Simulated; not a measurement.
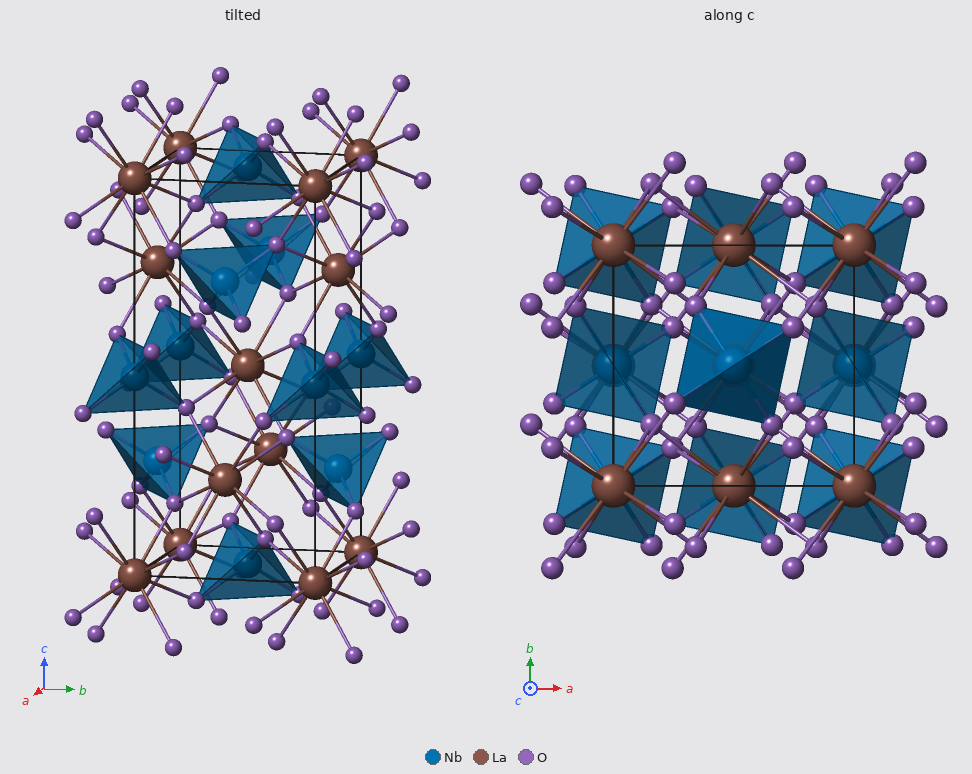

Crystal structure, polyhedral style, seen slightly off an axis and along the c axis. The outline marks the conventional unit cell. Some neighbours outside the box are added.

LaNbO4, space group I4_1/a (No. 88), a = 5.432 Å, b = 5.432 Å, c = 11.740 Å, α = 90.00°, β = 90.00°, γ = 90.00°. Origin of the cell: a structure type known for this compound. Earlier steps of the study may have refined or changed the cell and positions. The program was used for an electronic-structure calculation on it.

This one geometry was computed with an electronic-structure code (DFT, plane waves, PAW) at four levels of theory: r2SCAN, LDA, PBEsol and PBE with spin-orbit coupling.

Which level gives the highest pressure at this volume, and what does that say about its equilibrium volume?

Highest: PBE with spin-orbit coupling (0.0 GPa), which points to the largest equilibrium volume. Lowest, with the smallest volume: LDA (-9.1 GPa). Levels within 0.5 GPa of each other can't be told apart.

How does the band gap change with the level of theory?

LDA: a gap of 4.10 eV on the k-mesh; PBEsol: a gap of 4.12 eV on the k-mesh; PBE with spin-orbit coupling: a gap of 4.15 eV on the k-mesh; r2SCAN: a gap of 4.62 eV on the k-mesh.

Collect the results in a table.

| level | cutoff (eV) | k-mesh of the run's cell | gap (eV) | pressure (GPa) |
| --- | --- | --- | --- | --- |
| r2SCAN | 500 | 6×6×6 | 4.62 | -2.8 |
| LDA | 420 | 6×6×6 | 4.10 | -9.1 |
| PBEsol | 420 | 6×6×6 | 4.12 | -5.1 |
| PBE with spin-orbit coupling | 420 | 6×6×6 | 4.15 | 0.0 |

Gaps are taken on the k-mesh, the band path or extra points of each run.

Wall-clock times with 12 atoms in the input: LDA single point, 8.1 s; PBEsol single point, 8.1 s; r2SCAN single point, 20 s; PBE single point with spin-orbit coupling, 99 s. They ran on 4 threads of Arm Neoverse V1. Launch command: `dft run input.yaml --threads 4 --pin off --max-ram 8192MiB --backend cpu --events-out ev --progress --plain --runs-dir out`. Each time covers all that its run computed. The hosts were shared with other jobs. The program was a development build.
